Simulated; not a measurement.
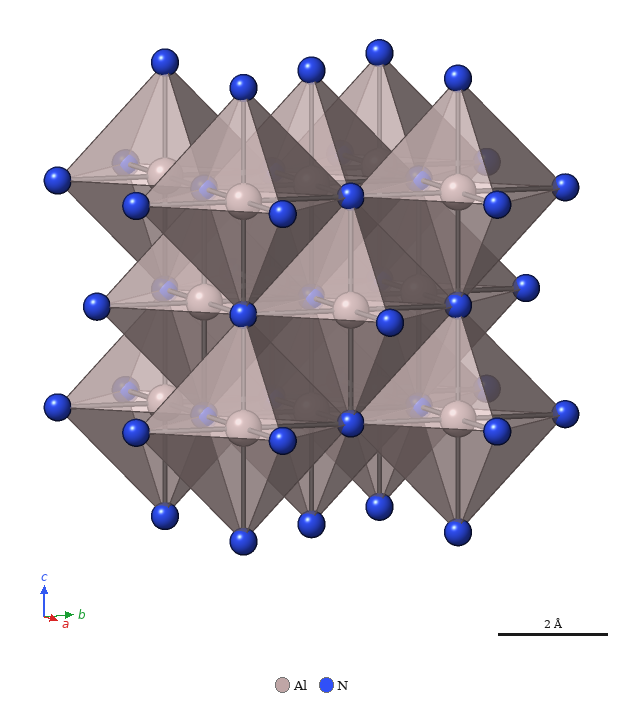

*The structure (polyhedral view of the cell 4 times as large as that of the calculation, set on its symmetry axes, seen slightly off an axis; polyhedra are completed across the faces of the cell).*

Band-structure calculation of AlN

- system: AlN (Fm-3m, 2 atoms in the cell)
- method: DFT, PBE, plane waves, PAW, no spin polarisation

The structure was built on a prototype by a generator. The geometry comes from this level: r2SCAN (a point of a series of strains). It belongs to a series of runs on one base structure; here: hydrostatic strain +4.5%.

### Log
```
scf.n_extra_bands = 4 over 4 filled bands (N_el = 8.0): the run solves 8 bands
Engine: dft, aarch64-unknown-linux-gnu
Pseudopotentials: kind: paw
Pseudopotential: Al, paw, valence charge 3, recommended cutoff 420 eV (normal), Al.paw
Pseudopotential: N, paw, valence charge 5, recommended cutoff 420 eV (normal), N.paw
Functional definition: PBE
  parameter kappa = 0.804
  parameter beta = 0.06672455060314922
  exchange = pbe_x(kappa = kappa, mu = beta*pi^2/3)
  correlation = pbe_c(beta = beta)
Crystal: 2 atoms, lattice volume = 18.791 Å³
Basis set: ecut = 420 eV, 339 PW (Γ), exchange–correlation on 40×40×40 points (8 copies of the dense FFT grid, shifted against one another)
Bands: 8, of which v1, the nominal top of the filled ones, is band 4 counted from 1 (3 counted from 0)
Symmetry: 48 space group operations
Space group: Fm-3m (ITA 225), of the structure as read, at distance tolerance 2.7e-5 Å
k-points: 47 of 1000
Non-local potential: Al, projectors of the file, l = 0: 2, l = 1: 2, l = 2: 1
Non-local potential: N, projectors of the file, l = 0: 2, l = 1: 2, l = 2: 1
PAW form: soft (Blöchl's): semilocal exchange-correlation on the pseudo side does not see the compensation charge
PAW one-centre angular grid: Al, 110 points (default); XC on 64 Gauss nodes
PAW one-centre angular grid: N, 110 points (default); XC on 64 Gauss nodes
Initial density: superposition of atomic densities (neutral atoms: chi_scale 0, normalization atom), corrected by the library's trained network
Initial wavefunctions: pseudopotential atomic-orbital guess
Functional: x = pbe(κ = 0.804, μ = 0.2195149727645171), c = pbe(β = 0.06672455060314922)
SCF iter   1: F=—  HF=-923.772124 eV  |F-HF|=—  |Δ(HF+E_count)|=         —  Δρ=1.13e-3  dr2=6.58e-5  ethr=1.77e-3  ⟨swp⟩=4.7  Hψ=2589  notcnv=0
preconditioner: auto → none  [insulator: Δε(μ)=3.456 eV  Ē_g=15.301 eV  σ=0.020 eV  W_gap=1.00  n_scr=0 (ndim 8)  ℏωp=24.2 eV  f_vac=0.000  D(μ)=0.00/eV (n_scr^D=0)  ε∞_Penn≈3.5]
SCF iter   2: F=—  HF=-923.772162 eV  |F-HF|=—  |Δ(HF+E_count)|=   3.80e-5  Δρ=5.37e-4  dr2=1.55e-5  ethr=8.22e-7  ⟨swp⟩=2.0  Hψ=953  notcnv=0
SCF iter   3: F=—  HF=-923.772203 eV  |F-HF|=—  |Δ(HF+E_count)|=   4.08e-5  Δρ=1.10e-4  dr2=1.09e-6  ethr=1.94e-7  ⟨swp⟩=2.0  Hψ=520  notcnv=0
iter 4 did not close the SCF: its close was put off for the readings that it lacked (scf_convergence_deferred on its scf_iter line)
SCF iter   4: F=-923.772203 eV  HF=-923.772203 eV  |F-HF|=3.92e-8  |Δ(HF+E_count)|=   2.30e-7  Δρ=2.22e-5  dr2=5.42e-8  ethr=1.37e-8  ⟨swp⟩=2.0  Hψ=511  notcnv=0
iter 5 did not close the SCF: its close was put off for the readings that it lacked (scf_convergence_deferred on its scf_iter line)
SCF iter   5: F=-923.772203 eV  HF=-923.772203 eV  |F-HF|=1.17e-10  |Δ(HF+E_count)|=   1.28e-8  Δρ=1.90e-6  dr2=2.24e-10  ethr=6.77e-10  ⟨swp⟩=2.4  Hψ=529  notcnv=0
SCF iter   6: F=-923.772203 eV  HF=-923.772203 eV  |F-HF|=2.39e-12  |Δ(HF+E_count)|=  1.38e-10  Δρ=1.64e-7  dr2=3.45e-12  ethr=2.80e-12  ⟨swp⟩=1.0  Hψ=1114  notcnv=0
SCF 1 converged in 6 iterations: F = -923.772203 eV  dr2 = 3.45e-12
  greatest PAW one-centre occupation: 0.781 electrons in one spin orbital (limit 2), on the N atom at site 1 (counted from 0), in its partial waves of l = 0
NSCF: frozen V_eff on 6 k-points
SCF converged after 6 iterations
Free energy (F): -923.772203 eV
Harris-Foulkes:  -923.772203 eV  (|F-HF|=2.39e-12)
Internal energy: -923.772203 eV  (E = F + TS)
E sigma→0 (E₀):  -923.772203 eV
Fermi energy:    11.220606 eV
--- Per-component energies (eV) ---
  E_band       = 28.585059
  E_kinetic    = 156.837969
  E_local      = -181.804287  (includes V_loc(G=0)·N_el)
  E_nonlocal   = 53.398590
  E_hartree    = 64.928291
  E_xc         = -101.388215
  E_vxc        = -107.563452  (∫ρ·V_xc dr)
  E_paw        = -594.027804  (= ΣΔE_a)
  E_vpaw       = -22.140462  (= ΣTr[D̂ρ^β])
  E_aug_tail   = 0.000094  (compensation charges beyond the density's cutoff)
  E_ewald      = -321.716840
  E_smearing   = -0.000000  (= −TS)
  E_closure    = -0.000000  (closes the sum)
  Σ components = -923.772203   (vs F -923.772203, Δ=0.00e0)
--- Forces (eV/Å), atoms counted from 1 ---
  atom   1  Al    -0.00000000     0.00000000    -0.00000000
  atom   2  N      0.00000000    -0.00000000    -0.00000000
  max |Σ_I F_I| component: 1.38e-29 eV/Å
--- Stress (GPa, compression-positive) ---
      -21.902805       0.000000      -0.000000
        0.000000     -21.902805      -0.000000
        0.000000       0.000000     -21.902805
  P = ⅓ Tr σ = -21.9028 GPa (-219.028 kbar)
--- Band table (eV; the first three rows and the last of 47) ---
  k-point 0: bands = ["-6.9429", "9.4932", "9.4932", "9.4932", "13.4300", "21.1803", "21.1803", "21.1803"]
  k-point 1: bands = ["-6.7626", "8.4635", "9.3959", "9.3959", "14.1556", "20.2828", "21.4089", "21.4089"]
  k-point 2: bands = ["-6.2411", "6.4700", "9.1585", "9.1585", "15.0641", "19.5068", "21.2972", "21.2972"]
  k-point 46: bands = ["-3.2643", "3.9369", "5.0778", "5.9841", "15.8425", "18.3218", "20.4642", "20.8278"]
```

### File bands.tsv
```
# k_distance	band_0	band_1	band_2	band_3	band_4	band_5	band_6	band_7
# fermi_ev = 11.220606
# lock_threshold_ev = 1e-6
# [0, 0, 0] at k_distance = 0.000000
# [0.5, 0, 0.5] at k_distance = 1.488821
# [0.625, 0.25, 0.625] at k_distance = 2.015199
# [0.375, 0.375, 0.75] at k_distance = 2.926911
# [0.5, 0.5, 0.5] at k_distance = 3.838624
# [0.5, 0.25, 0.75] at k_distance = 4.891380
# levels_relative_to = fermi_ev
# free_energy_ev = -923.772203
# largest_residual_norms_ev = 2.070e-4 5.966e-4 3.251e-4 3.634e-4 9.878e-4 3.520e-4 3.914e-4 7.428e-4
0.000000	-18.163479	-1.727363	-1.727363	-1.727363	2.209379	9.959686	9.959686	9.959686
1.488821	-14.598781	-8.275073	-4.204280	-4.204280	1.725706	3.736390	10.820203	13.599284
2.015199	-14.583074	-7.493470	-6.651493	-3.727933	3.276781	6.788486	9.848325	11.441773
2.926911	-14.583074	-7.493470	-6.651493	-3.727933	3.276781	6.788486	9.848325	11.441773
3.838624	-15.400840	-9.250595	-2.592333	-2.592333	3.627137	8.288869	8.288869	9.679556
4.891380	-14.472527	-6.753893	-6.753893	-5.326095	5.094491	8.263613	8.263613	9.062759
```

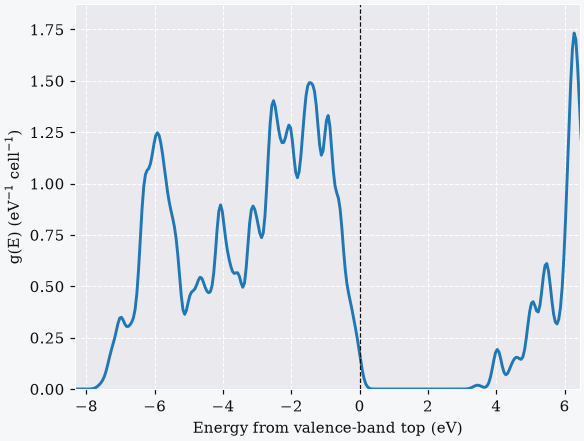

*Density of states (the curve is built from the levels of the k mesh with Gaussians 0.3 eV wide, which also blur the band edges), with energies from the valence-band top.*

There is a gap of 3.45 eV on the k-point mesh. Small ripples come from the finite k-point mesh.

The run was set up as follows.

### Input
```yaml
crystal:
  lattice:
    - [0.0, 2.1101212991, 2.1101212991]
    - [2.1101212991, 0.0, 2.1101212991]
    - [2.1101212991, 2.1101212991, 0.0]
  atoms:
    - { symbol: Al, position: [0.0, 0.0, 0.0] }
    - { symbol: "N", position: [0.5, 0.5, 0.5] }
kpoints:
  mp_grid: { grid: [10, 10, 10] }
  band_path:
    path:
      - [0.0, 0.0, 0.0]
      - [0.5, 0.0, 0.5]
      - [0.625, 0.25, 0.625]
      - [0.375, 0.375, 0.75]
      - [0.5, 0.5, 0.5]
      - [0.5, 0.25, 0.75]
    npoints: 1
hamiltonian:
  xc: pbe
scf:
  occupations: { method: fermi_dirac, width: 0.02 }
  n_extra_bands: 4
output:
  forces: true
  stress: true
  eigenvalues: true
```

### Results in brief

```json
{"quantity": "outcome", "value": "converged"}
{"quantity": "space group (tolerance 0.01 Å)", "value": "Fm-3m (225)"}
{"quantity": "electrons treated", "value": "8"}
{"quantity": "free energy", "value": "−923.7722 eV"}
{"quantity": "Fermi energy", "value": "11.221 eV"}
{"quantity": "gap on the k-point mesh", "value": "3.45 eV"}
{"quantity": "pressure", "value": "−21.90 GPa"}
{"quantity": "largest force (length of the vector)", "value": "under 0.001 eV/Å"}
{"quantity": "hardware", "value": "4 threads of an Arm (aarch64) CPU, shared host"}
{"quantity": "peak memory", "value": "0.24 GiB"}
```

### Notes

The cell is under a tension of 22 GPa at this level, so it is not at its volume of zero pressure.

Timing: the PBE single point behind this (2 atoms in its input) took 0.4 s of wall time on 4 threads (processor not recorded). The program was a development build.
